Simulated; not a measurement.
Structure (in its standard cell), the input geometry of an electronic-structure calculation (not necessarily at equilibrium); the starting structure was generated, so it need not be a known form of this composition:

```
Re
1.0
     2.58049    0.00000    0.00000
     0.00000    2.58049    0.00000
     0.00000    0.00000    2.58049
Re
1
Cartesian
  0.0000 0.0000 0.0000
```

> Predict the [110] zone-axis pattern (200 kV, kinematic, B = 0.5 Å²).

The spots form a rectangular net whose two shortest vectors correspond to d = 2.58 Å and 1.82 Å, 90.0° apart. They are 0 0 1 and 1 -1 0. The pattern has symmetry 2mm. No reflection of this zone is absent.

Strongest reflections with d > 0.80 Å, one of each family (|F|² from tabulated Gaussian fits of the electron scattering factors, times a small damping for the curvature of the Ewald sphere):

```csv
hkl,d (Å),I (strongest = 100)
0 0 1,2.580,100
1 -1 0,1.825,55
1 -1 1,1.490,37
0 0 2,1.290,26
1 -1 2,1.053,16
2 -2 0,0.912,10
```

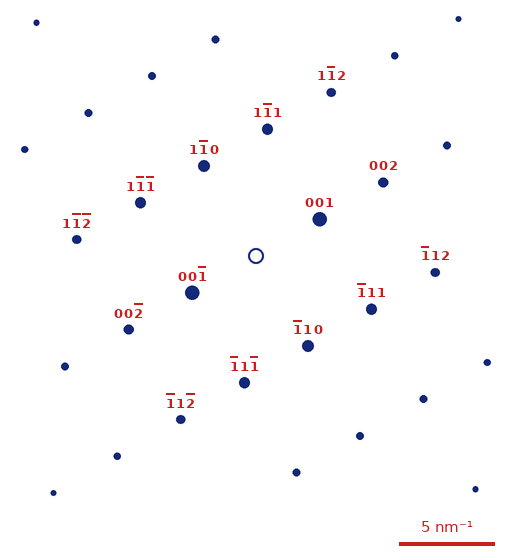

Calculated pattern, seen from the source side with [110] pointing towards the source.

Timing: the run behind this needed 6.9 s (wall time) on one thread of Intel Xeon Platinum 8259CL (Skylake/Cascade Lake). Launch command: `dft run input.yaml --threads 1 --pin off --max-ram 3584MiB --backend cpu --events-out ev --progress --plain --runs-dir out`. The host was shared with other jobs. The program was a development build.
